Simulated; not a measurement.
# Ca: geometry relaxation

The run: geometry relaxation of Ca (2 atoms in the cell). Method and program: DFT, PBE, all-electron LAPW, scalar-relativistic, no spin polarisation.

It belongs to a series of runs on one base structure; here: A7 relaxed under pressure, LAPW. Figures and captions count atoms from 1; the log counts them from 0 in places.

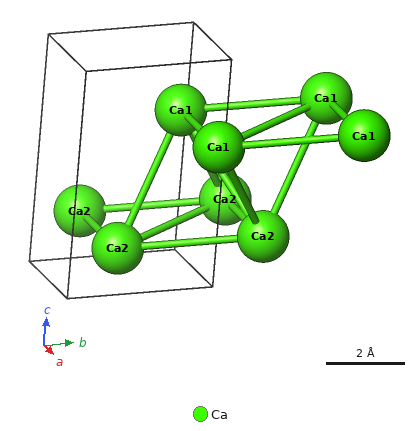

*The starting structure (ball-and-stick view of the reduced cell, repeated 2 × 2 × 1, seen slightly off an axis; atoms are numbered from 1 in the order of the input).*

Near neighbours in the crystal (not all of them lie inside the picture): Ca has 12 Ca at 3.93 to 3.94 Å.

### Summary

```tsv
quantity	value
outcome	converged
space group (tolerance 0.01 Å)	Fm-3m (225)
electrons in bands	20
free energy	−37028.9654 eV
Fermi energy	5.081 eV
pressure	−0.37 GPa
final volume	86.26 Å³
largest force (length of the vector) at the end	under 0.001 eV/Å
final cell	a = 6.823 Å, b = 6.823 Å, c = 6.823 Å, α = 33.51°, β = 33.51°, γ = 33.51°
hardware	2 threads of Arm Neoverse V2, 24 GiB of memory available, shared host
wall time	7.4 s (CPU time 14 s)
peak memory	0.33 GiB
```

### Remarks

Warnings of the run: the structure was made exactly symmetric.

### Input
```yaml
crystal:
  lattice:
    - [1.9672383114, -1.1357855686, 6.4342184433]
    - [0.0, 2.2715711374, 6.4342184433]
    - [-1.9672383114, -1.1357855686, 6.4342184433]
  atoms:
    - { symbol: Ca, position: [0.2500000632, 0.2500000632, 0.2500000632] }
    - { symbol: Ca, position: [-0.2500000632, -0.2500000632, -0.2500000632] }
kpoints:
  mp_grid: { grid: [10, 10, 10] }
scf:
  occupations: { method: fermi_dirac, width: 0.08 }
hamiltonian:
  xc: pbe
  pseudopotentials: { kind: all_electron, lapw: { basis_error: 0.0005 } }
output:
  forces: true
  stress: true
  eigenvalues: true
relax:
  f_tol: 0.005
  max_steps: 12
  cell: { p_target: -0.37, stress_tol: 0.03 }
```

Run as:
```bash
dft run input.yaml --threads 2 --pin off --max-ram 5120MiB --backend cpu --events-out ev --progress --plain --runs-dir out
```

### Output
```
Warning: the atoms were moved onto the symmetric positions of the space group found under crystal.symmetry.tolerance 1.0e-5 (fractional; no operation is sought that the atoms, as they stand in a round, miss by more than twice it, and no atom is moved by as much as it), and the run uses the moved positions. Before a round's move an operation carried an atom to 2.44e-6 Å from where it should land, the largest such distance. Atom 0 (counting from 0) moved farthest, by 1.22e-6 Å; the longest move in fractions of the cell, of whichever atom, is 0.01 of the tolerance, in 1 round. To run the atoms as typed, lower crystal.symmetry.tolerance until the operations that they miss are no longer found, or set crystal.symmetry.detect: false (a key that needs symmetry detection or time reversal refuses this as the deck is read). The positions used, in the order of the run's atom list: position: [0.25, 0.25, 0.25]; position: [-0.25, -0.25, -0.25]; The lattice was moved too: crystal.lattice keeps the space group found at crystal.symmetry.tolerance 1.0e-5 only nearly: the operation that it misses by the most changes a squared length by the fraction 3.50e-11. The run uses the lattice that is a stretch of the typed one, with no rotation, onto the one that keeps every operation to a double's rounding (on a very oblique basis the stretch itself rounds by more); the deck's lattice vector that moved farthest moved by 5.44e-11 Å. To run the lattice as typed, set crystal.symmetry.detect: false, as for the atoms. crystal.lattice made exact, in Å and degrees: [[1.9672383114170882, -1.1357855686234672, 6.434218443305884], [0.0, 2.2715711373469354, 6.4342184432882314], [-1.9672383114170882, -1.1357855686234672, 6.434218443305884]]. Pasted over the deck's crystal.lattice, beside positions in fractional coordinates, it runs the same cell (given as lengths and angles, that cell in the form's own orientation, a rigid turn of the misfit's size from the one run here, for which a checkpoint.post_process_only pass over this run's state can be refused: where this run relaxes nothing, give such a pass this deck's own crystal.lattice, as typed; behind a relaxation, as crystal.lattice, the state's own cell, identity.cell in its checkpoint.json), and a matrix so pasted ends this notice, except on a very skew basis of the lattice, where the rounding of the pasted numbers themselves can read as a misfit: the cell is then moved again, and that move is told again. The lattice as run is in this notice's lattice.as_run_ang field (Run.prep()["deck_notices"] in Python, the deck_notice line of an events file, deck_notices of dft run --dry-run=json, or deck_notices in record.json in the deck's checkpoint.write directory).
The last accepted step is kept in [file] (removed where the run ends without a failure and the disk answers)
LAPW: plane waves up to 5.016 Å⁻¹, error target 5.0e-4 eV per atom; small_component_spin mean_spin; Ca in spheres of 1.908 Å, 10 of its electrons in bands, Dirac shells [] (how accurate: hamiltonian.pseudopotentials.lapw.basis_error, Limitations)
Engine: dft, aarch64-unknown-linux-gnu
Pseudopotentials: kind: all_electron
Pseudopotential: Ca, LAPW, valence charge 10, lapw/all_electron/scalar/gaussian/Ca, Koelling and Harmon's equation, gaussian nucleus
Functional definition: PBE
  parameter kappa = 0.804
  parameter beta = 0.06672455060314922
  exchange = pbe_x(kappa = kappa, mu = beta*pi^2/3)
  correlation = pbe_c(beta = beta)
Crystal: 2 atoms, lattice volume = 86.258 Å³
Basis set: ecut = 95.8758571599403 eV, 179 PW (Γ), FFT grids on a1−a3, a2−a3, a3, exchange–correlation at level 2
Bands: 14, of which v1, the nominal top of the filled ones, is band 10 counted from 1 (9 counted from 0)
Symmetry: 24 space group operations
Space group: R-3m (ITA 166), of the structure as read, at distance tolerance 4.4e-5 Å
k-points: 116 of 1000
Non-local potential: Ca, projectors of the file, none
Initial density: superposition of atomic densities (chi_scale 0.1, normalization cell)
Initial wavefunctions: plane waves of lowest kinetic energy (no species holds an atomic orbital)
Functional: x = pbe(κ = 0.804, μ = 0.2195149727645171), c = pbe(β = 0.06672455060314922)
iter 1 solved again at ethr=1.04e-4 eV; its pass at ethr=1.00e-1 eV (dr2=2.08e-2 eV) is discarded
SCF iter   1: F=—  HF=-37028.956157 eV  |F-HF|=—  |Δ(HF+E_count)|=         —  Δρ=3.53e-3  dr2=2.05e-2  ethr=1.04e-4  ⟨swp⟩=3.4  Hψ=12362  notcnv=0
preconditioner: auto → Kerker (q_TF=auto, 2.138 Å⁻¹)  [metal: Δε(μ)=0.019 eV  Ē_g=2.445 eV  σ=0.080 eV  W_gap=0.06  n_scr=16 (ndim 8)  ℏωp=8.0 eV  f_vac=0.000  D(μ)=2.59/eV (n_scr^D=22)]
SCF iter   2: F=—  HF=-37028.960027 eV  |F-HF|=—  |Δ(HF+E_count)|=   3.87e-3  Δρ=2.86e-3  dr2=1.40e-2  ethr=1.02e-4  ⟨swp⟩=2.0  Hψ=5483  notcnv=0
SCF iter   3: F=—  HF=-37028.964960 eV  |F-HF|=—  |Δ(HF+E_count)|=   4.93e-3  Δρ=1.57e-3  dr2=4.60e-3  ethr=6.99e-5  ⟨swp⟩=2.0  Hψ=5480  notcnv=0
iter 4 solved again at ethr=1.66e-6 eV; its pass at ethr=2.30e-5 eV (dr2=3.33e-4 eV) is discarded
SCF iter   4: F=—  HF=-37028.965361 eV  |F-HF|=—  |Δ(HF+E_count)|=   4.01e-4  Δρ=4.11e-4  dr2=3.32e-4  ethr=1.66e-6  ⟨swp⟩=2.0  Hψ=8876  notcnv=0
SCF iter   5: F=—  HF=-37028.965396 eV  |F-HF|=—  |Δ(HF+E_count)|=   3.48e-5  Δρ=7.82e-5  dr2=8.66e-6  ethr=1.66e-6  ⟨swp⟩=2.0  Hψ=5481  notcnv=0
SCF iter   6: F=—  HF=-37028.965395 eV  |F-HF|=—  |Δ(HF+E_count)|=   3.11e-7  Δρ=2.92e-5  dr2=1.09e-6  ethr=4.33e-8  ⟨swp⟩=2.0  Hψ=5482  notcnv=0
SCF iter   7: F=-37028.965396 eV  HF=-37028.965396 eV  |F-HF|=7.29e-9  |Δ(HF+E_count)|=   8.86e-8  Δρ=4.30e-6  dr2=2.40e-8  ethr=5.43e-9  ⟨swp⟩=2.1  Hψ=5489  notcnv=0
SCF 1 converged in 7 iterations: F = -37028.965396 eV  dr2 = 2.40e-8
relax step   1: F+E_penalty+E_count = -37028.96539551 eV  Δ(F+E_penalty+E_count) = +0.000e0 eV  max|allowed force component| = 1.723e-26 eV/Å  Δτ_max = 0.0000 Å  P = -0.369 GPa  Ω = 86.258 Å³  (7 SCF iters, accepted)
Initial density: handed on by an earlier stage of this run
Initial wavefunctions: those handed on with the density
iter 1 solved again at ethr=6.18e-9 eV; its pass at ethr=1.00e-1 eV (dr2=1.24e-6 eV) is discarded
SCF iter   1: F=—  HF=-37028.965396 eV  |F-HF|=—  |Δ(HF+E_count)|=         —  Δρ=4.03e-6  dr2=1.94e-8  ethr=6.18e-9  ⟨swp⟩=6.2  Hψ=10385  notcnv=0  reapply=2
preconditioner: auto → Kerker (q_TF=auto, 2.138 Å⁻¹)  [metal: Δε(μ)=0.006 eV  Ē_g=2.482 eV  σ=0.080 eV  W_gap=0.02  n_scr=16 (ndim 8)  ℏωp=8.0 eV  f_vac=0.000  D(μ)=2.54/eV (n_scr^D=22)]
SCF iter   2: F=-37028.965396 eV  HF=-37028.965396 eV  |F-HF|=3.87e-9  |Δ(HF+E_count)|=   4.25e-8  Δρ=2.87e-6  dr2=1.03e-8  ethr=9.71e-11  ⟨swp⟩=2.6  Hψ=5603  notcnv=0
SCF 2 converged in 2 iterations: F = -37028.965396 eV  dr2 = 1.03e-8
relax step   2: F+E_penalty+E_count = -37028.96539552 eV  Δ(F+E_penalty+E_count) = -6.366e-9 eV  max|allowed force component| = 0.000e0 eV/Å  Δτ_max = 0.0000 Å  P = -0.369 GPa  Ω = 86.258 Å³  stress off target by 3.30e-3 GPa  SCF on the basis re-selected at this cell (its energy is not comparable with the rows above)  (2 SCF iters)
basis re-selected at this cell: Δ(F+E_penalty+E_count) = -6.366e-9 eV, ΔP = +0.000 GPa vs the last step (what re-selecting the basis moved, after the strain that the cell walked since its last selection, with what the two solves' SCF thresholds leave and, on support functions, any second-order correction that the steps lacked; it is no measure of the basis error at this ecutwfc). This SCF's stress stands 3.30e-3 GPa from its target on what of the cell is left free (relax.cell.stress_tol is 3.00e-2 GPa) and its largest allowed force component is 0.00e0 eV/Å (relax.f_tol is 5.00e-3 eV/Å): within both
SCF converged after 2 iterations
Free energy (F): -37028.965396 eV
Harris-Foulkes:  -37028.965396 eV  (|F-HF|=3.87e-9)
Internal energy: -37028.912860 eV  (E = F + TS)
E sigma→0 (E₀):  -37028.939128 eV
Entropy (-TS):   -0.052536 eV (-26.268 meV/atom)
Fermi energy:    5.080538 eV
--- Per-component energies (eV) ---
  E_band       = -348.631567
  E_kinetic    = 37317.001254
  E_xc         = -1965.980358
  E_electrostatic = -72379.933756  (all electrons and nuclei)
  E_smearing   = -0.052536  (= −TS)
  E_closure    = 0.000000  (closes the sum)
  E_atoms      = -37025.121175  (free atoms, spherical and without spin; not in F)
  Σ components = -37028.965396   (vs F -37028.965396, Δ=0.00e0)
  Basis errors (estimates in eV, not in F): energy 1.5e-4 per atom: plane waves 1.4e-4 (7.7e-5 summed), levels above the bands 6.7e-15, relativity 3.3e-9, radial functions 2.5e-6, core shells 1.8e-10; eigenvalues (radial functions only) 3.6e-7; not estimated: angular momenta, meshes, grids; target (lapw.basis_error) 5.0e-4; muffin-tin radii Ca 1.908 Å
--- Forces (eV/Å), atoms counted from 1 ---
  atom   1  Ca     0.00000000    -0.00000000     0.00000000
  atom   2  Ca     0.00000000    -0.00000000     0.00000000
  max |Σ_I F_I| component: 3.45e-26 eV/Å
--- Stress (GPa, compression-positive) ---
       -0.370346      -0.000000      -0.000000
       -0.000000      -0.370346       0.000000
       -0.000000       0.000000      -0.366697
  P = ⅓ Tr σ = -0.3691 GPa (-3.691 kbar)
--- Band table (eV; the first three rows and the last of 116) ---
  k-point 0: bands = ["-37.0041", "-36.9920", "-18.0465", "-17.9382", "-17.9382", "-17.9207", "-17.9207", "-17.9201", "1.0922", "4.0959", "4.8907", "7.2725", "7.2725", "7.3758"]
  k-point 1: bands = ["-37.0030", "-36.9915", "-18.0422", "-17.9470", "-17.9400", "-17.9306", "-17.9233", "-17.9220", "1.2458", "4.2068", "4.9437", "7.0875", "7.2250", "7.3732"]
  k-point 2: bands = ["-37.0001", "-36.9903", "-18.0299", "-17.9698", "-17.9565", "-17.9447", "-17.9304", "-17.9279", "1.6944", "4.4754", "5.1553", "6.6183", "6.8375", "7.5422"]
  k-point 115: bands = ["-36.9980", "-36.9980", "-17.9838", "-17.9838", "-17.9295", "-17.9295", "-17.9295", "-17.9295", "2.0914", "2.0914", "6.4758", "6.4758", "7.5127", "7.5127"]
--- Relaxed structure (1 steps of the walk, 1 accepted, 1 SCFs on fresh bases) ---
  F+E_penalty+E_count = -37028.96539552 eV   max|allowed force component| = 0.000e0 eV/Å   (the final SCF, on the basis selected at the relaxed cell)
  cell:  # Å, volume = 86.2582 Å³
    - [1.9672383114170882, -1.1357855686234672, 6.434218443305884]
    - [0.0, 2.2715711373469354, 6.4342184432882314]
    - [-1.9672383114170882, -1.1357855686234672, 6.434218443305884]
  atoms:
    - { symbol: Ca, position: [0.24999999999999994, 0.24999999999999997, 0.24999999999999994] }
    - { symbol: Ca, position: [-0.24999999999999994, -0.24999999999999997, -0.24999999999999994] }
```

### Trajectory as extended XYZ (Å, eV, eV/Å), 2 frames, from step=1 to step=2
```
2
Lattice="1.9672 -1.1358 6.4342 0.0000 2.2716 6.4342 -1.9672 -1.1358 6.4342" Properties=species:S:1:pos:R:3:forces:R:3 step=1 energy=-37028.96540 pressure_GPa=-0.37
Ca    0.0000    0.0000    4.8257    0.0000   0.0000   0.0000
Ca    0.0000    0.0000   -4.8257    0.0000   0.0000   0.0000
2
Lattice="1.9672 -1.1358 6.4342 0.0000 2.2716 6.4342 -1.9672 -1.1358 6.4342" Properties=species:S:1:pos:R:3:forces:R:3 step=2 energy=-37028.96540 pressure_GPa=-0.37
Ca    0.0000    0.0000    4.8257    0.0000   0.0000   0.0000
Ca    0.0000    0.0000   -4.8257    0.0000   0.0000   0.0000
```
